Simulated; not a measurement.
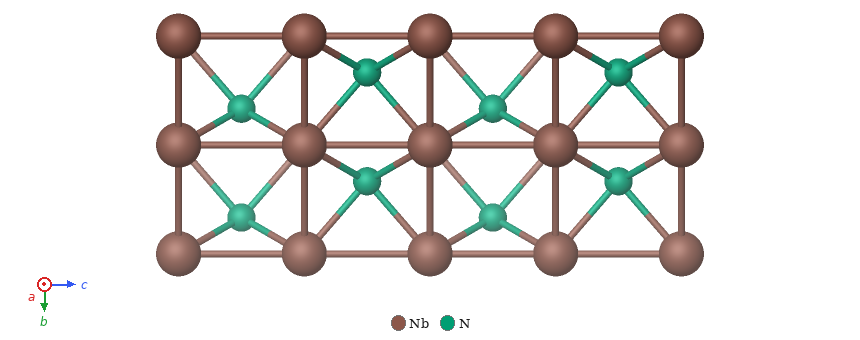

The picture looks along a close-packed row of the hexagonal mesh; c points to the right. Every atom sits on one of the three columns of the mesh; call them A, B, C in the order in which they first turn up. The sequence starts with the first layer at or above the cell's origin.

System NbN (space group P6_3/mmc, No. 194); source of the atomic positions: the geometry relaxed with DFT PBEsol, scalar-relativistic, plane waves, PAW; the starting structure was generated, so it need not be a known form of this composition.

Read off the stacking sequence over one period.

Answer. Nb(A) – N(B) – Nb(A) – N(C) (four layers in 5.81 Å).

How are the N layers alone stacked?

Answer. N layers alone: BC, the hexagonal close-packed type.

Which positions between or in the N layers do the other atoms fill?

Answer. Nb: two octahedral sites (per hexagonal cell).

Heights of the layers:

```tsv
layer	atoms (column)	height (Å)	to next (Å)
1	Nb(A)	0.00	1.45
2	N(B)	1.45	1.45
3	Nb(A)	2.91	1.45
4	N(C)	4.36	1.45
```

Run time: a run of the PBEsol cell relaxation behind this (4 atoms in its input) took 55 s of wall time on one thread of Arm Neoverse V1, with a peak memory of 0.37 GiB. The host was shared with other jobs. The program was a development build.
